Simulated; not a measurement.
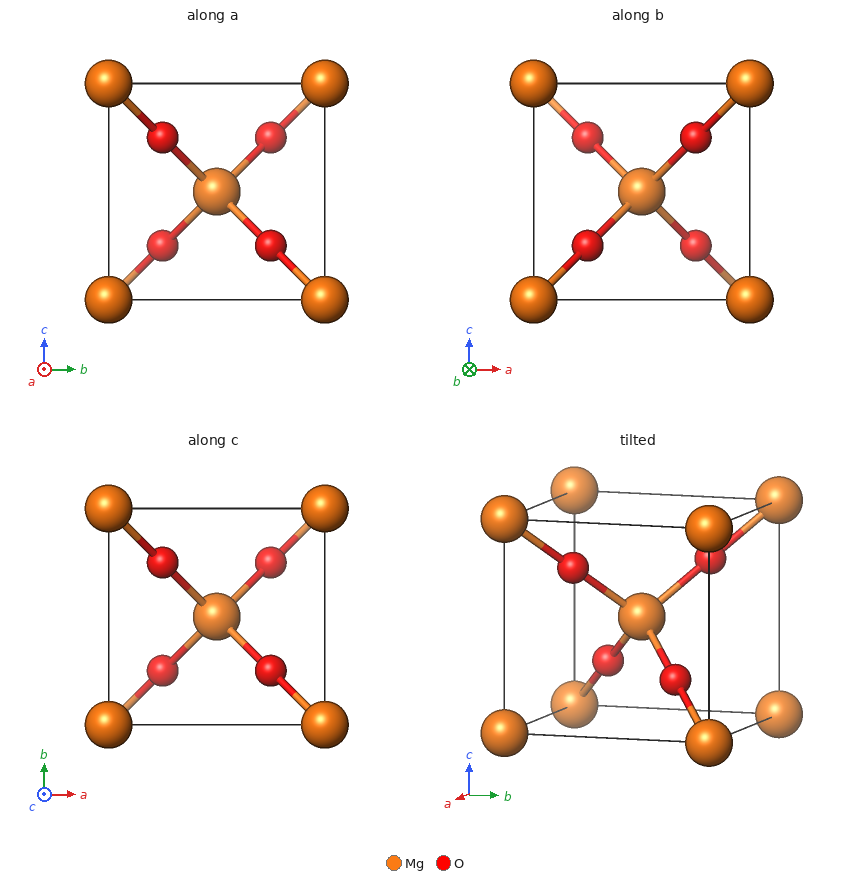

Structure drawing (ball-and-stick), viewed along the a axis, along the b axis, along the c axis and slightly off an axis. The parallelepiped is the conventional unit cell.

Lattice parameters: a = 4.4949 Å, b = 4.4949 Å, c = 4.4949 Å, α = 90.000°, β = 90.000°, γ = 90.000°.

**Record the structure as a CIF in P1 with every atom of the cell.**

```cif
data_structure
_symmetry_space_group_name_H-M 'P 1'
_symmetry_Int_Tables_number 1
_cell_length_a 4.4949
_cell_length_b 4.4949
_cell_length_c 4.4949
_cell_angle_alpha 90.000
_cell_angle_beta 90.000
_cell_angle_gamma 90.000
_cell_volume 90.82
loop_
_atom_site_label
_atom_site_type_symbol
_atom_site_fract_x
_atom_site_fract_y
_atom_site_fract_z
_atom_site_occupancy
Mg1 Mg 0.0000 0.0000 0.0000 1
Mg2 Mg 0.5000 0.5000 0.5000 1
O1 O 0.2500 0.2500 0.2500 1
O2 O 0.2500 0.7500 0.7500 1
O3 O 0.7500 0.7500 0.2500 1
O4 O 0.7500 0.2500 0.7500 1
```

It goes back to a structure type filled with these elements by a generator (whether the compound takes this form wasn't checked). Earlier steps of the study may have refined or changed the cell and positions. It went into a calculation with the program.

The PBE single point behind this (6 atoms in its input) took 8.7 s (wall time) on one thread of Arm Neoverse V2, with a peak memory of 0.33 GiB. The command was `dft run input.yaml --threads 1 --pin off --max-ram 2560MiB --backend cpu --events-out ev --progress --plain --runs-dir out`. The host was shared, so the time is rough. The program was a development build.
